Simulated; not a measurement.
System: YSi$_{2}$Ru$_{2}$, space group I4/mmm, 5 atoms in the cell, a structure borrowed from another compound.

Space group I4/mmm (No. 139). a = 4.011 Å, b = 4.011 Å, c = 9.979 Å, α = 90.00°, β = 90.00°, γ = 90.00°
| atom | site | symmetry | x | y | z |
| --- | --- | --- | --- | --- | --- |
| Y | 2a | 4/mmm | 0.0000 | 0.0000 | 0.0000 |
| Si | 4e | 4mm | 0.5000 | 0.5000 | 0.8780 |
| Ru | 4d | -4m2 | 0.5000 | 0.0000 | 0.7500 |

Level of theory: DFT with PBE, PAW plane waves, no spin polarisation, 9×9×7 k mesh, Fermi-Dirac smearing of 0.012 eV.

What Bader charges does it give?

The Bader charges are Y +1.67 e, Si +0.07 e and Ru −0.91 e. Summed over the cell, Y gives up most (1.7 e) and Ru takes most (1.8 e). Ru has the largest basins, 18.5 Å³ on average, and Si the smallest, 14.3 Å³.

The structure was built from a prototype or by substitution, so it need not be a known phase. The atoms aren't at rest in this cell (largest force 0.6 eV/Å), so the relaxed material can differ. The cell is at 6 GPa in this functional.

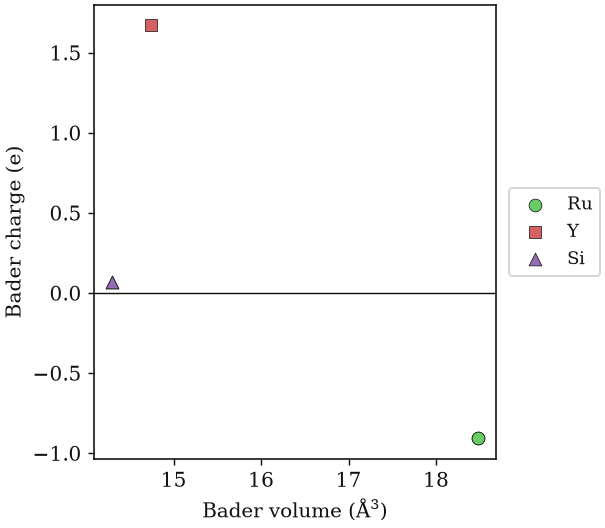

Bader charges of the atoms (positive: electrons lost), against the volumes of their basins.

Cost: the run behind this (5 atoms in its input) needed 59 s (wall time) on one thread (processor not recorded). The program was a development build.
